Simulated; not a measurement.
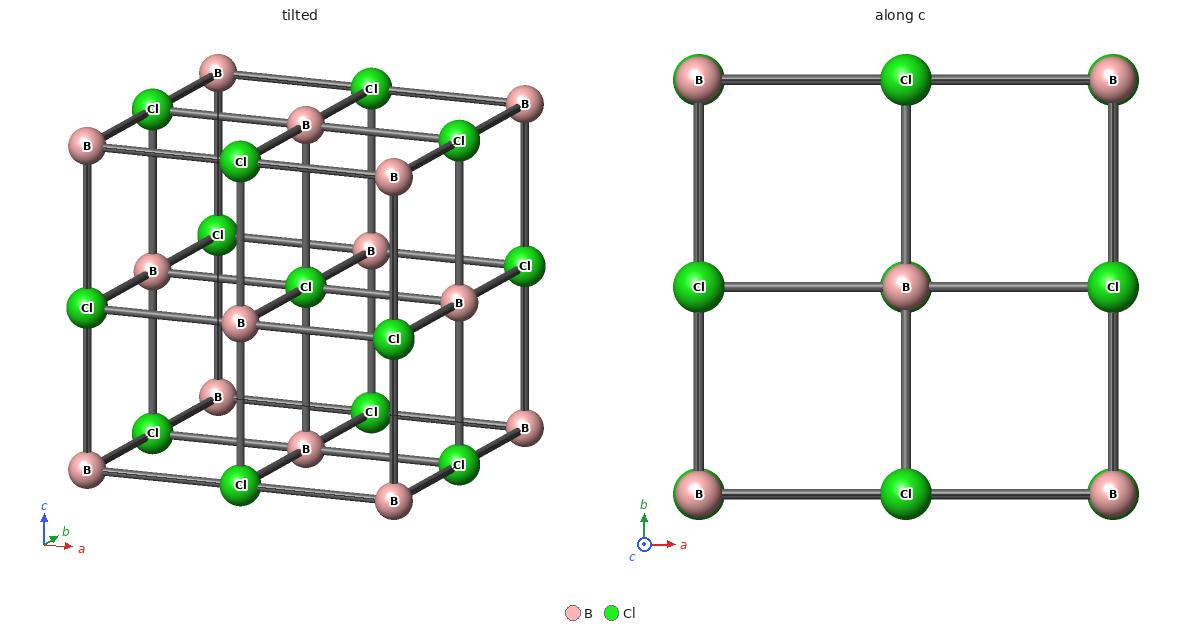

A ball-and-stick rendering, viewed slightly off an axis and along the c axis. One conventional unit cell is framed, with atoms on its boundary repeated. Cell: a = 5.16 Å, b = 5.16 Å, c = 5.16 Å, α = 90.00°, β = 90.00°, γ = 90.00°.

Its origin is a structure type filled with these elements by a generator (whether the compound takes this form wasn't checked). Earlier steps of the study may have refined or changed the cell and positions. The program was used for an electronic-structure calculation on it.

### Describe the crystal.

This is BCl. Symmetry: Fm-3m (No. 225), face-centred cubic lattice. It belongs to the family called rock salt (NaCl type). Content of the cell: 4 B, 4 Cl (Z = 4). B bonds to six Cl in an octahedral arrangement at about 2.6 Å. Cl bonds to six B in an octahedral arrangement at about 2.6 Å. The bonds build a three-dimensional framework.

Results below were computed with an electronic-structure code, DFT PBE, scalar-relativistic, plane waves, PAW; the settings were an energy cutoff of 420 eV, k-points about 0.12 Å⁻¹ apart, Gaussian smearing of 0.1 eV, no spin polarisation.

### Predict the gap.

A semiconductor at this level, with a gap of 0.03 eV, direct.

### What net charge does each kind of atom have (Bader)?

B +0.42 e; Cl -0.42 e.

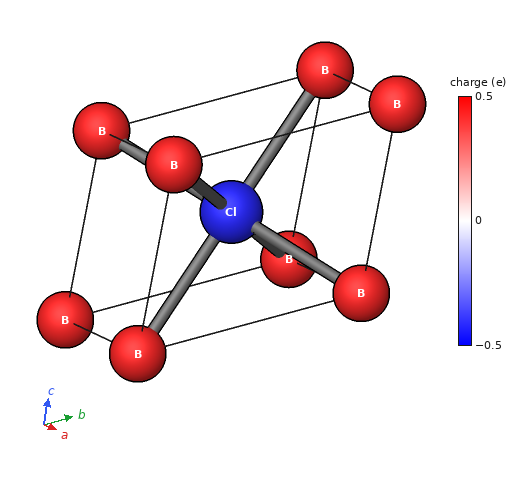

The atoms coloured by those charges. The run's cell of 2 atoms is drawn, so axes and origin can differ from the first picture.

### Do the forces and the stress vanish for this geometry?

Yes. All forces vanish to within 0.01 eV/Å. The pressure is 0.0 GPa, close to zero.

Timing: the PBE single point behind this (2 atoms in its input) took 15 s (wall time) on one thread of Intel Xeon at 2.7 GHz, with a peak memory of 0.38 GiB. The command was `dft run input.yaml --threads 1 --pin off --max-ram 2560MiB --backend cpu --events-out ev --progress --plain --runs-dir out`. The host was shared, so the time is rough. The program was a development build.
